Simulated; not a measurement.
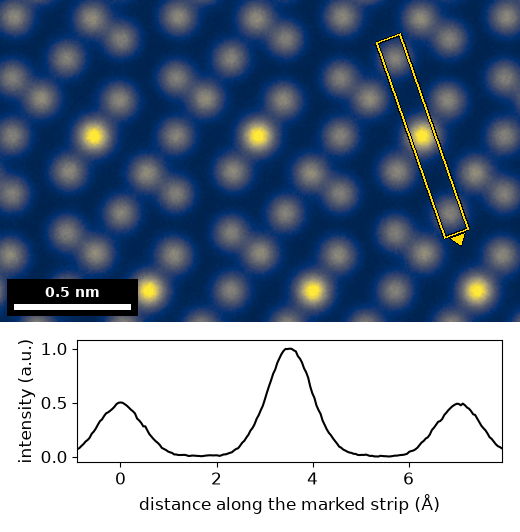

HAADF-like image of CdIn₂Se₄ (Fd-3m, No. 227) along [110]. The image is simulated as a sum over atoms of Z^1.7, blurred by a 1.08 Å probe (no channelling). The probe carries 25 % of its weight in a tail 2.5 times as wide. Shot noise was added. Model: the end point of a relaxation (final pressure about -1.1 GPa) with DFT, PAW plane waves, r2scan; the starting structure was generated, so it need not be a known form of this composition.

```xyz
56
Lattice="11.5129 0.0000 0.0000 0.0000 11.5129 0.0000 0.0000 0.0000 11.5129" Properties=species:S:1:pos:R:3 pbc="T T T"
Cd    0.0000    0.0000    5.7565
Cd    2.8782    8.6347    2.8782
In    1.4391    1.4391    1.4391
In    7.1956   10.0738    4.3173
In   10.0738   10.0738    1.4391
In    4.3173    1.4391    4.3173
Se    4.4255   10.1820    4.4255
Se    4.2092    1.5473    1.5473
Se    7.0874    1.3310    4.4255
Se    1.5473    4.2092    1.5473
Se   10.1820    1.3310    1.3310
Se    4.2092    4.2092    4.2092
Se    1.3310   10.1820    1.3310
Se    1.5473    1.5473    4.2092
Cd    0.0000    5.7565    0.0000
Cd    2.8782    2.8782    8.6347
In    1.4391    7.1956    7.1956
In    7.1956    4.3173   10.0738
In   10.0738    4.3173    7.1956
In    4.3173    7.1956   10.0738
Se    4.4255    4.4255   10.1820
Se    4.2092    7.3037    7.3037
Se    7.0874    7.0874   10.1820
Se    1.5473    9.9656    7.3037
Se   10.1820    7.0874    7.0874
Se    4.2092    9.9656    9.9656
Se    1.3310    4.4255    7.0874
Se    1.5473    7.3037    9.9656
Cd    5.7565    0.0000    0.0000
Cd    8.6347    8.6347    8.6347
In    7.1956    1.4391    7.1956
In    1.4391   10.0738   10.0738
In    4.3173   10.0738    7.1956
In   10.0738    1.4391   10.0738
Se   10.1820   10.1820   10.1820
Se    9.9656    1.5473    7.3037
Se    1.3310    1.3310   10.1820
Se    7.3037    4.2092    7.3037
Se    4.4255    1.3310    7.0874
Se    9.9656    4.2092    9.9656
Se    7.0874   10.1820    7.0874
Se    7.3037    1.5473    9.9656
Cd    5.7565    5.7565    5.7565
Cd    8.6347    2.8782    2.8782
In    7.1956    7.1956    1.4391
In    1.4391    4.3173    4.3173
In    4.3173    4.3173    1.4391
In   10.0738    7.1956    4.3173
Se   10.1820    4.4255    4.4255
Se    9.9656    7.3037    1.5473
Se    1.3310    7.0874    4.4255
Se    7.3037    9.9656    1.5473
Se    4.4255    7.0874    1.3310
Se    9.9656    9.9656    4.2092
Se    7.0874    4.4255    1.3310
Se    7.3037    7.3037    4.2092
```

The curve is the intensity along the marked strip, in the direction of its arrowhead, with zero distance at the first column. Brightness is counted from the darkest point of the image.

Q: Assign the peaks of the line profile.

A:
| position (Å) | atoms per repeat along the beam | height (% of the highest) |
| --- | --- | --- |
| 0.0 | 1 In | 50 |
| 3.5 | 2 In | 100 |
| 7.1 | 1 In | 50 |

The run behind this (14 atoms in its input) needed 2.9 min on 2 threads of Arm Neoverse V2, with a peak memory of 2.1 GiB. Command: `dft run input.yaml --threads 2 --pin off --max-ram 3584MiB --backend cpu --events-out ev --progress --plain --runs-dir out`. The host was shared with other jobs. The program was a development build.
